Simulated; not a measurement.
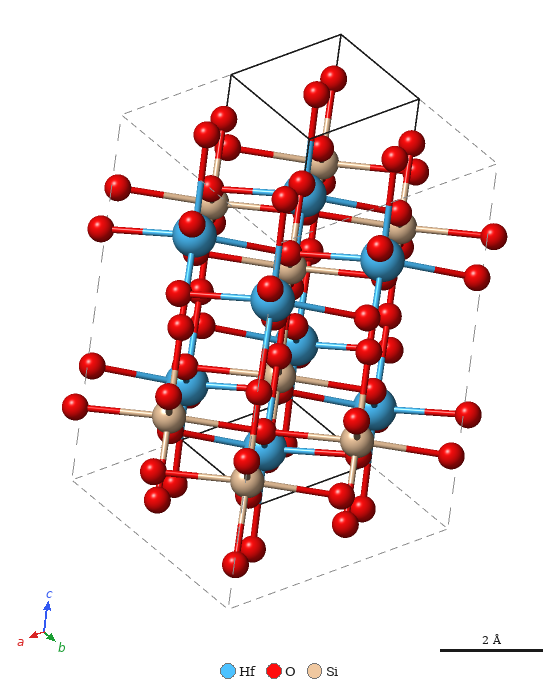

An orthographic ball-and-stick view of the structure, slightly off an axis. Solid lines give the simulation cell, repeated here 2×2×1 times. A few atoms beyond the faces are included.

The input file of the run:
```yaml
crystal:
  lattice:
    - [5.1875320897, -1.8726440613, 0.0506656141]
    - [5.1875320897, 1.8726440613, 0.0506656141]
    - [-2.7119058065, 0.0, 6.8538669903]
  atoms:
    - { symbol: Hf, position: [0.8523383309, 0.8523383309, 0.8047613804] }
    - { symbol: Hf, position: [0.1476616691, 0.1476616691, 0.1952386196] }
    - { symbol: O, position: [0.3670207251, 0.3670207251, 0.3052821142] }
    - { symbol: O, position: [0.0762741095, 0.0762741095, 0.8996849085] }
    - { symbol: O, position: [0.9237258905, 0.9237258905, 0.1003150915] }
    - { symbol: O, position: [0.7176266032, 0.7176266032, 0.2311596962] }
    - { symbol: Si, position: [0.8987924915, 0.8987924915, 0.3220938278] }
    - { symbol: Si, position: [0.1012075085, 0.1012075085, 0.6779061722] }
    - { symbol: O, position: [0.2823733968, 0.2823733968, 0.7688403038] }
    - { symbol: O, position: [0.08093777, 0.08093777, 0.4287244855] }
    - { symbol: O, position: [0.91906223, 0.91906223, 0.5712755145] }
    - { symbol: O, position: [0.6329792749, 0.6329792749, 0.6947178858] }
kpoints:
  mp_grid: { grid: [8, 8, 4] }
  band_path:
    path:
      - [0.0, 0.0, 0.0]
      - [-0.2873892265, 0.2873892265, 0.0]
      - [-0.7126107735, -0.2873892265, 0.0]
      - [-0.5, -0.5, 0.0]
      - [-0.5, -0.5, 0.5]
      - [-0.7314958244, -0.2685041756, 0.5]
      - [-0.2685041756, 0.2685041756, 0.5]
      - [0.0, 0.0, 0.5]
      - [-0.5, 0.0, 0.5]
      - [0.260417, -0.270833, -0.5]
      - [0.234375, -0.28125, -0.130208]
    npoints: 1
hamiltonian:
  xc: r2scan
scf:
  occupations: { method: fixed }
  n_extra_bands: 7
output:
  forces: true
  stress: true
  eigenvalues: true
```

Electronic-structure method: unnamed code, DFT, r2SCAN, plane waves, PAW. Parameters: plane-wave cutoff 500 eV, k-points on an 8×8×4 grid, no spin polarisation.

What is the electronic character?

An insulator at this level, with a gap of 4.81 eV, indirect, though the smallest direct gap is only 7 meV larger.

Which way would the volume go on relaxing?

The computed pressure is 0.0 GPa, close to zero.

The structure was taken from a structure type filled with these elements by a generator (whether the compound takes this form wasn't checked). Earlier steps of the study, as a rule a relaxation of our own, may have changed the cell and positions, so they can lie some per cent off the listed ones. A calculation with the program used it as input.

Cost: the r2SCAN single point behind this (12 atoms in its input) took 4 s (wall time) on one NVIDIA H100 GPU, with 2 threads of AMD EPYC 7R13 (Zen 3). The host was shared with other jobs. The program was a development build.
